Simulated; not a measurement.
```
Ga N In
1.0
     4.47267    0.00000    0.00000
     0.00000    4.47267    0.00000
     0.00000    0.00000    4.47267
Ga N In
3 1 1
Direct
  0.50000 0.50000 0.00000
  0.00000 0.50000 0.50000
  0.50000 0.00000 0.50000
  0.50000 0.50000 0.50000
  0.00000 0.00000 0.00000
```

Space group Pm-3m; built by placing these elements on a known structure type; computed without spin polarisation.

Method: DFT, PAW plane waves, PBE.

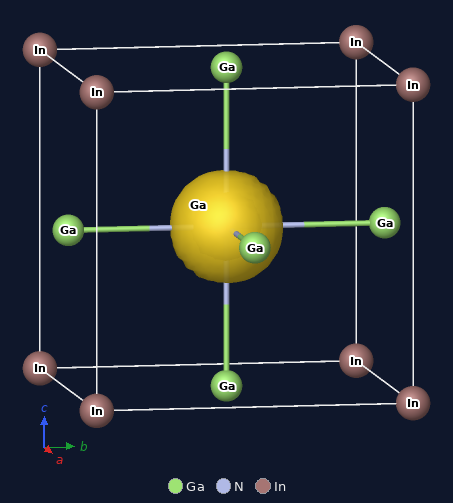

InGa3N. Isosurface of the electron localisation function at 0.75 (yellow), seen slightly off an axis. Core shells are left out. Sticks mark near contacts.

### What do the ELF domains correspond to?

The surface consists of one region wrapped around N (its valence shell), counted in one cell of 5 atoms. Regions shared between cells count once. Profiles from the grid: Ga–N (2.24 Å): the ELF peaks at about 0.85 in the valence shell of N, 0.6 Å from its nucleus, and drops to about 0.25 between the two atoms (no shared electron pair shows on this line). In–Ga (3.16 Å): the ELF is about 0.35 at the midpoint; no localised pair shows between them.

### Which way does charge flow, and how much by Bader's partition?

Electrons move from Ga towards N. Bader charges: Ga +0.47, N −1.32 and In −0.09 e.

Timing: the run behind this (5 atoms in its input) needed 74 s of wall time on one thread (processor not recorded). The program was a development build.
